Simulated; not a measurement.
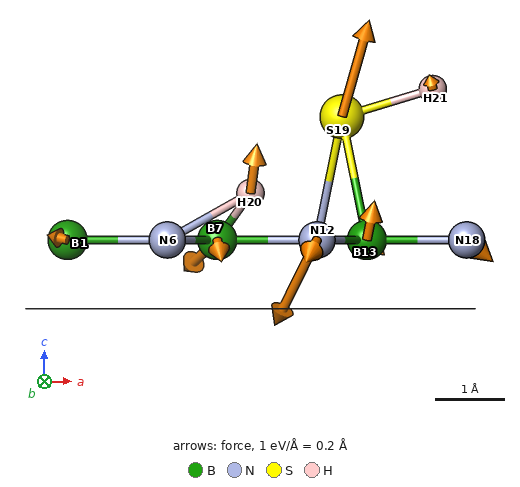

Starting geometry of a slab of composition B9H2SN9 with the computed forces as orange arrows. A ball-and-stick model of the cell of the calculation, outlined in the plane, without the vacuum (origin shifted), seen along the b axis.

It is H2S on hBN monolayer, set down by a guess. The run prepares an end point of a later path (dissociation) calculation, from a guessed geometry.

Computed with DFT PBEsol, scalar-relativistic, plane waves, PAW. Settings: plane-wave cutoff 420 eV; k-point mesh 2 × 2 × 1; occupations fermi dirac; smearing width 0.02 eV; no spin polarisation; atoms relaxed in a fixed cell; force threshold 0.03 eV/Å; at most 60 steps.

Question: Is this structure relaxed? If not, where do the atoms go?

Answer: It isn't relaxed: the largest force vector, on an N atom, is 7.89 eV/Å. The final displacements follow the starting forces only in part (cosine between the two patterns 0.37). Over 18 geometry steps the energy falls by 6.827 eV per cell of the calculation. The largest force component goes from 7.1 to 0.0061 eV/Å. An H atom moves most relative to the layer's centre: 1.30 Å at 66° to the normal (+c side). By element the largest moves are H 1.30 Å, S 0.99 Å, B 0.34 Å, N 0.22 Å. The cell doesn't change. Among the contacts that change: B–S 2.623 → 3.635 Å, N–S 1.931 → 2.874 Å, B–H 1.181 → 2.003 Å, B–S 2.623 → 3.438 Å. Bond angles that change, for instance: N–B–S 68.0° → 108.2°, N–B–N 120.0° → 111.9°, N–B–N 120.0° → 112.8°. The run took 2.5 min on 1 thread of Arm Neoverse V1 (shared host), peak memory 0.73 GiB.

Limits of the set-up: the periodic images lie only 7.5 Å apart, so the values are limited by the cell's size.
